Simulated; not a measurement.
Structure (in its standard cell), the end point of a relaxation with DFT, RPBE, plane waves (420 eV) with PAW, scalar-relativistic; the starting structure was generated, so it need not be a known form of this composition:

```cif
data_structure
_symmetry_space_group_name_H-M 'Pm-3n'
_symmetry_Int_Tables_number 223
_cell_length_a 4.5728
_cell_length_b 4.5728
_cell_length_c 4.5728
_cell_angle_alpha 90.000
_cell_angle_beta 90.000
_cell_angle_gamma 90.000
_cell_volume 95.62
loop_
_atom_site_label
_atom_site_type_symbol
_atom_site_symmetry_multiplicity
_atom_site_Wyckoff_symbol
_atom_site_fract_x
_atom_site_fract_y
_atom_site_fract_z
_atom_site_occupancy
Cr1 Cr 2 a 0.00000 0.00000 0.00000 1
Cr2 Cr 6 c 0.25000 0.00000 0.50000 1
```

> Predict the [110] zone-axis pattern (300 kV, kinematic, B = 0.3 Å²).

The spots form a rectangular net whose two shortest vectors correspond to d = 3.23 Å and 2.29 Å, 90.0° apart. They are 1 -1 0 (itself too weak to see) and 0 0 2. The pattern has symmetry 2mm. A glide plane extinguishes reflections such as 1 -1 -1, 1 -1 1, 2 -2 -1; a screw axis and a glide plane both extinguish reflections such as 0 0 1, 0 0 3, 0 0 5; reflections such as 1 -1 0, 2 -2 0, 1 -1 -4 are allowed by the space group alone, but for these atoms absent or too weak to see.

Strongest reflections with d > 0.91 Å, one of each family (|F|² from tabulated Gaussian fits of the electron scattering factors, times a small damping for the curvature of the Ewald sphere):

| hkl | d (Å) | I (strongest = 100) |
| --- | --- | --- |
| 0 0 2 | 2.286 | 100 |
| 0 0 4 | 1.143 | 89 |
| 1 -1 2 | 1.867 | 69 |
| 2 -2 2 | 1.320 | 33 |
| 3 -3 2 | 0.975 | 14 |

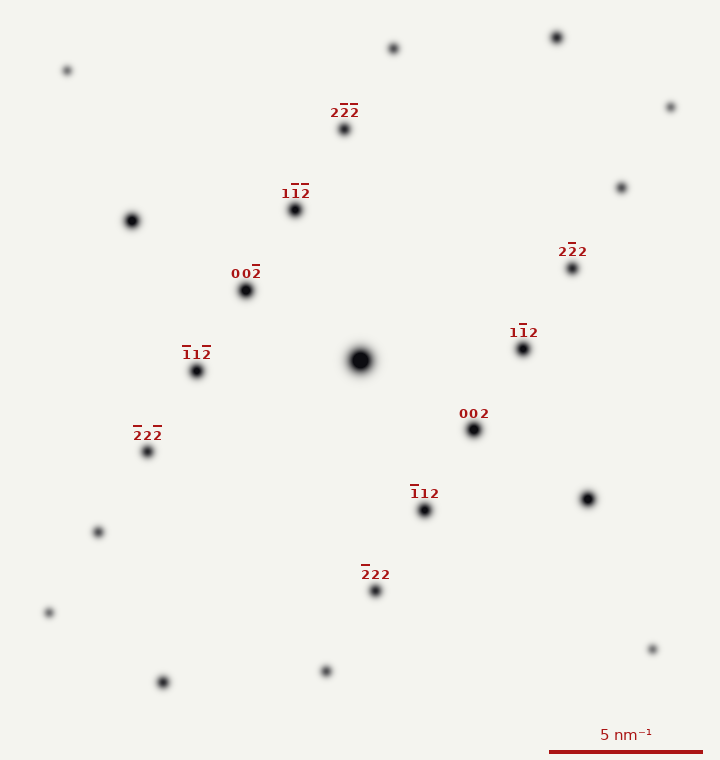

Calculated pattern, seen from the source side with [110] pointing towards the source.

The RPBE relaxation behind this (8 atoms in its input) took 19 s on 4 threads of Arm Neoverse V2, with a peak memory of 0.6 GiB. Command: `dft run input.yaml --threads 4 --pin off --max-ram 8192MiB --backend cpu --events-out ev --progress --plain --runs-dir out`. The host was shared with other jobs. The program was a development build.
